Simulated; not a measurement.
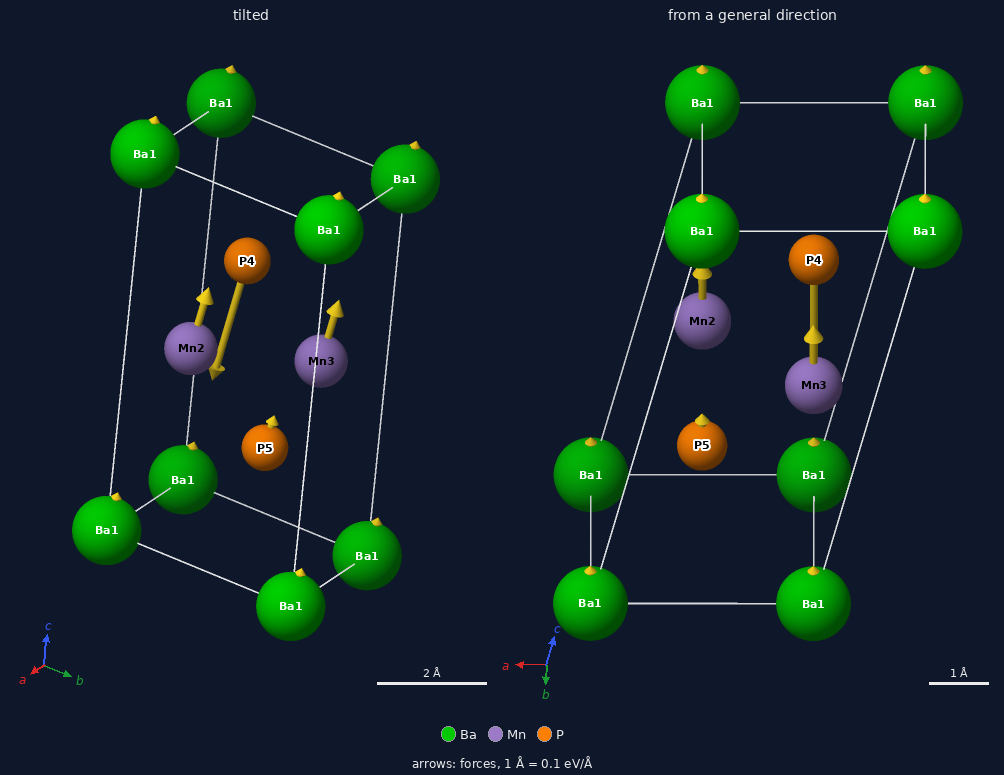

This spheres-only model is shown slightly off an axis and from a general direction. The wireframe shows the cell (the run's own, in a reduced setting). The arrows are the computed forces on the atoms.

System: BaMn2P2. Run with DFT PBE, scalar-relativistic, plane waves, PAW and these settings: 420 eV cutoff, k-points about 0.23 Å⁻¹ apart, Gaussian smearing of 0.05 eV, collinear spins.

Judging by the arrows, is the geometry relaxed?

No. The atoms still feel forces of up to about 0.21 eV/Å, far above a usual threshold of 0.01 to 0.03 eV/Å.

Which atom feels the largest force?

P4, about 0.21 eV/Å.

The starting point was a structure type known for this compound. The cell was then strained or its atoms displaced on purpose. It went into a calculation with the program.

Time and hardware: the PBE single point behind this (5 atoms in its input) needed 21 s (wall time) on 4 threads of Arm Neoverse V1, with a peak memory of 0.72 GiB. The host was shared, so the time is rough. The program was a development build.
